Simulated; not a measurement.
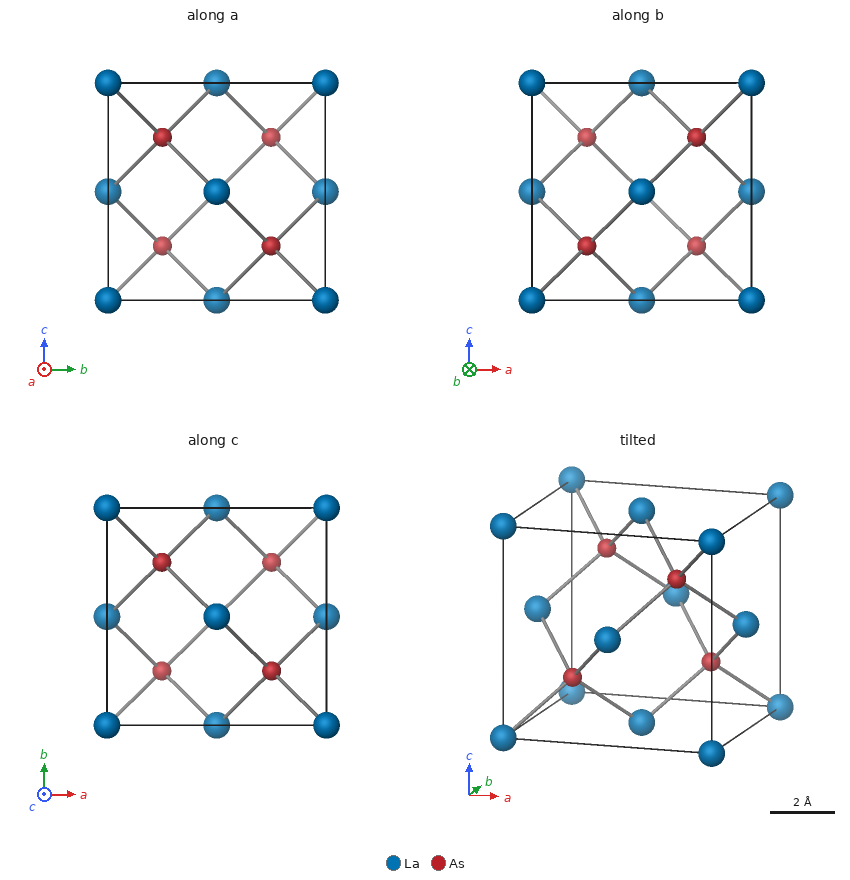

Drawn in the ball-and-stick manner and seen along the a axis, along the b axis, along the c axis and slightly off an axis. Lines trace the edges of the drawn cell (a repeat of the simulation cell).

Lattice parameters: a = 6.8703 Å, b = 6.8003 Å, c = 6.8003 Å, α = 90.000°, β = 90.000°, γ = 90.000°.

Transcribe the picture into a CIF in P1 with every atom of the cell.

```cif
data_structure
_symmetry_space_group_name_H-M 'P 1'
_symmetry_Int_Tables_number 1
_cell_length_a 6.8703
_cell_length_b 6.8003
_cell_length_c 6.8003
_cell_angle_alpha 90.000
_cell_angle_beta 90.000
_cell_angle_gamma 90.000
_cell_volume 317.71
loop_
_atom_site_label
_atom_site_type_symbol
_atom_site_fract_x
_atom_site_fract_y
_atom_site_fract_z
_atom_site_occupancy
La1 La 0.0000 0.0000 0.0000 1
As1 As 0.2500 0.2500 0.2500 1
La2 La 0.5000 0.5000 0.0000 1
As2 As 0.7500 0.7500 0.2500 1
La3 La 0.5000 0.0000 0.5000 1
As3 As 0.7500 0.2500 0.7500 1
La4 La 0.0000 0.5000 0.5000 1
As4 As 0.2500 0.7500 0.7500 1
```

The cell started as a structure type filled with these elements by a generator (whether the compound takes this form wasn't checked). The cell was then strained or its atoms displaced on purpose. It went into a calculation with the program.

The r2SCAN single point behind this (2 atoms in its input) took 3 s of wall time on 4 threads (processor not recorded). The program was a development build.
